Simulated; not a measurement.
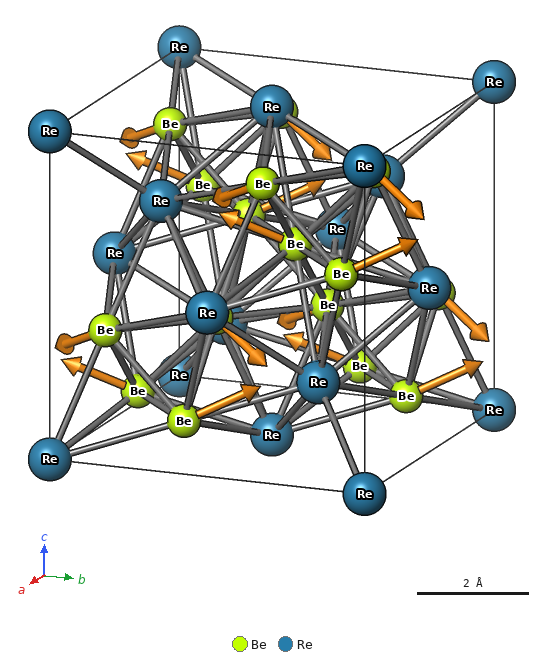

One vibrational mode of a crystal of Be$_{2}$Re (a generated structure) at the zone centre. Displacements are drawn as orange arrows; their common scale and sign are arbitrary. Style: ball-and-stick. Shown: the conventional cell (4 times the calculation's cell), slightly off an axis. Lengths and directions refer to the drawn axes.

The calculation used DFT PBE, scalar-relativistic, plane waves, PAW.

The input:
```yaml
crystal:
  lattice:
    - [0.0, 3.0926029015, 3.0926029015]
    - [3.0926029015, 0.0, 3.0926029015]
    - [3.0926029015, 3.0926029015, 0.0]
  atoms:
    - { symbol: Be, position: [0.625, 0.625, 0.625] }
    - { symbol: Be, position: [0.625, 0.625, 0.125] }
    - { symbol: Be, position: [0.625, 0.125, 0.625] }
    - { symbol: Be, position: [0.125, 0.625, 0.625] }
    - { symbol: Re, position: [0.0, 0.0, 0.0] }
    - { symbol: Re, position: [0.25, 0.25, 0.25] }
basis:
  ecutwfc: 420
kpoints:
  mp_grid: { grid: [10, 10, 10] }
hamiltonian:
  xc: pbe
scf:
  occupations: { method: fermi_dirac, width: 0.15 }
output:
  eigenvalues: true
phonons:
  method: dfpt
  eigenvectors: true
```

Command:
```bash
dft run input.yaml --threads 1 --pin off --max-ram 2048MiB --backend cpu --events-out ev --progress --plain --runs-dir out
```

The frequencies depend somewhat on the k-mesh and the smearing.

**Give the symmetry, activity and frequency of this mode.**

This is the E_u mode (doubly degenerate; one member of the set is drawn) at 17.7 THz, optical level 4 of 6, counted from below, silent by symmetry (neither infrared- nor Raman-active). The Re atoms stay at rest; atoms of one kind move against one another, with no net shift of their sublattice.

The PBE phonon run behind this took 99 s of wall time on one thread of Arm Neoverse V2, with a peak memory of 1.4 GiB. The host was shared with other jobs. The program was a development build.
